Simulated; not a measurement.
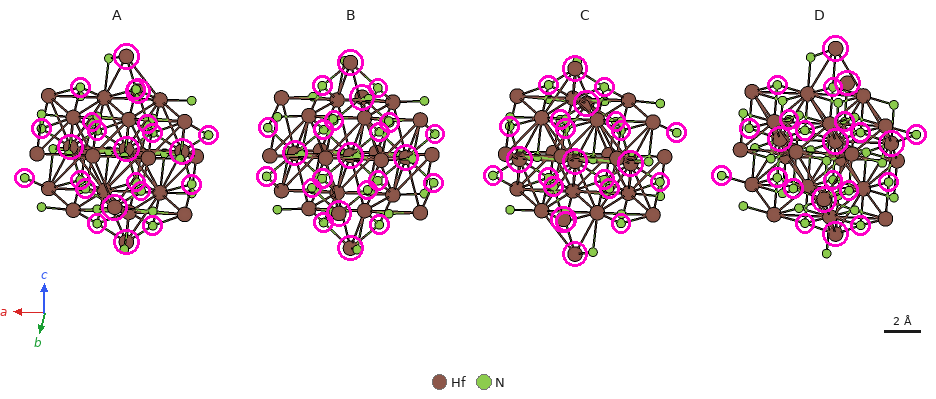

4 geometries from a converged minimum-energy path of a defect cell of composition Hf₃N₄ (7 atoms in the cell), shuffled. The picture is a ball-and-stick view of the atoms within 5.8 Å of the middle of the path, seen from a free direction. The atoms that move most are ringed. Bonds to atoms that aren't drawn are left out.

These are results of DFT PBEsol, scalar-relativistic, plane waves, PAW, not measurements. Set-up: plane-wave cutoff 420 eV; k-point mesh 5 × 5 × 5; Gaussian smearing 0.05 eV; 3 movable images; climbing image.

**Which of them lies highest in energy?**

B. In order along the path, whose images run from 0 to 4: D (image 0, 0.00 eV), A (image 1, +0.78 eV), B (image 2, +1.02 eV), C (image 3, +0.76 eV). A Hf atom travels furthest, 3.18 Å from end to end, along [1 1 0], on a path that bends up to 0.09 Å away from the straight line. At the highest image its nearest neighbour (N) is 2.11 Å away, against 2.25 Å at the start, and the surrounding atoms stand up to 0.79 Å off the mean of their end positions.

Limits of the set-up: the periodic images lie only 3.2 Å apart, so the values are limited by the cell's size.

The run took about 70 core-minutes on a shared host.
